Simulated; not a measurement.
## Electronic structure of GdSi in real space

Input

```
crystal:
  lattice:
    - [7.9512819705, 0.0, 0.0]
    - [0.0, 3.8883990242, 0.0]
    - [0.0, 0.0, 5.7559532267]
  atoms:
    - { symbol: Gd, position: [0.8207667439, 0.25, 0.1156634246], spin: 7.95 }
    - { symbol: Gd, position: [0.3207667439, 0.25, 0.3843365754], spin: 7.95 }
    - { symbol: Gd, position: [0.1792332561, 0.75, 0.8843365754], spin: 7.95 }
    - { symbol: Gd, position: [0.6792332561, 0.75, 0.6243500831], spin: 7.95 }
    - { symbol: Si, position: [-0.0339784021, 0.25, 0.6211765167] }
    - { symbol: Si, position: [0.4660215979, 0.25, 0.8788234833] }
    - { symbol: Si, position: [1.0339784021, 0.75, 0.3788234833] }
    - { symbol: Si, position: [0.5339784021, 0.75, 0.1211765167] }
basis:
  ecutwfc: 500
  ecutrho_ratio: 4
kpoints:
  mp_grid: { grid: [4, 8, 6] }
hamiltonian:
  xc: r2scan
scf:
  occupations: { method: gaussian, width: 0.05 }
output:
  forces: true
  stress: true
  eigenvalues: true
  populations: true
  write_density: true
  write_potential: true
  elf: true
  volumetric_format: npy
magnetization:
  spin_polarized: true
checkpoint:
  read: start.run
  write: ck
  compress: false
  write_wavefunctions: false
  write_every: 100000
```

Launched as:

```sh
dft run input.yaml --threads 4 --pin off --max-ram 8192MiB --backend cpu --events-out ev --progress --plain --runs-dir out
```

Below, planes, directions and counts refer to the conventional cell (a = 5.76 Å, b = 3.89 Å, c = 7.95 Å, α = 90.00°, β = 90.00°, γ = 90.00°).

Space group Pm; started from the FeB prototype; changed on purpose from its base cell (atom 4 (Gd) moved 0.05 A along z); not relaxed (largest force 0.3 eV/Å); spin-polarised.

These are results of DFT r2SCAN, scalar-relativistic, plane waves, PAW, not measurements.

In a PAW calculation such maps are meaningful between the atoms, not at the nuclei.

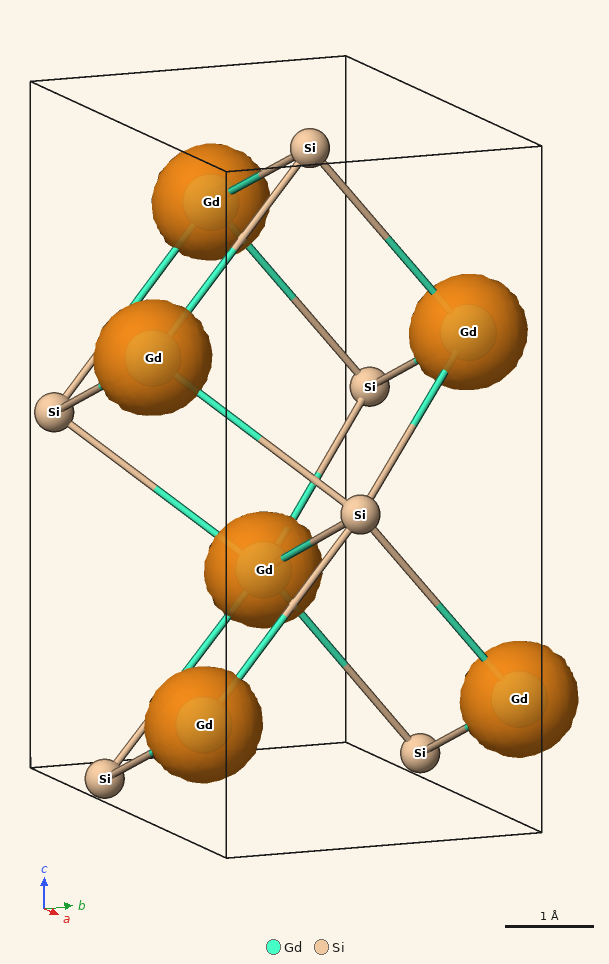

Figure 1. Isosurfaces of the spin density (up minus down) at +1.5 (orange) and −1.5 e/Å³ (purple), seen slightly off an axis. Sticks mark near contacts.

> Describe the spin distribution.

The spin density sits on Gd: +7.2 μB (×4) in one cell of 8 atoms, with smaller moments on other sites: Si (up to −0.06 μB): parallel moments (a ferromagnetic arrangement) in this solution. The cell of the calculation (8 atoms) carries 30.5 μB of net spin moment. Only one sign reaches the isovalue.

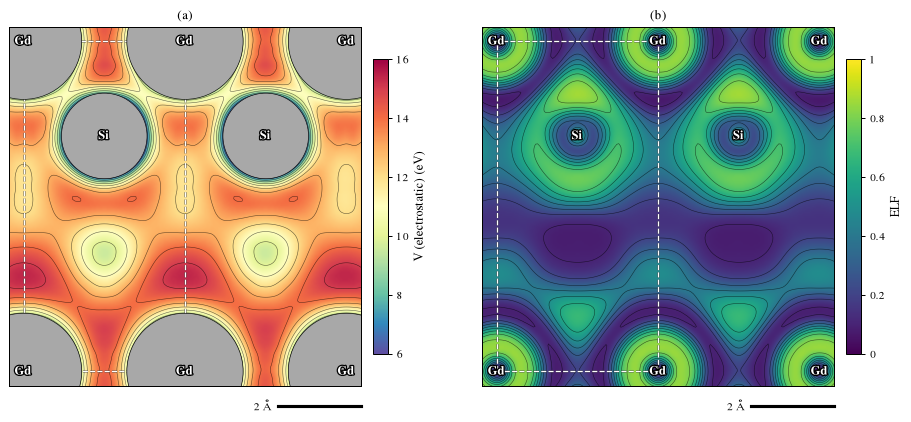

Figure 2. (a) electrostatic potential (local pseudopotential plus Hartree) felt by an electron; (b) electron localisation function on the (100) plane of the conventional cell. Grey discs cover the atomic cores in the potential map.

> Interpret the plot.

- Atoms in the plane: Gd and Si.
- The features right at Gd lie inside the PAW spheres, where the map follows smoothed inner orbitals and isn't to be read closely.
- Outside the cores the potential energy rises away from the atoms and is highest about 2.3 Å from the nearest atoms; its zero is arbitrary.

> Does the calculation make it a metal, or give it a gap?

It has no gap at the Fermi level in this calculation.

The r2SCAN single point behind this (8 atoms in its input) took 99 s of wall time on 4 threads of Intel Xeon 6975P-C (Granite Rapids), with a peak memory of 2 GiB. The host was shared, and the program was a development build.
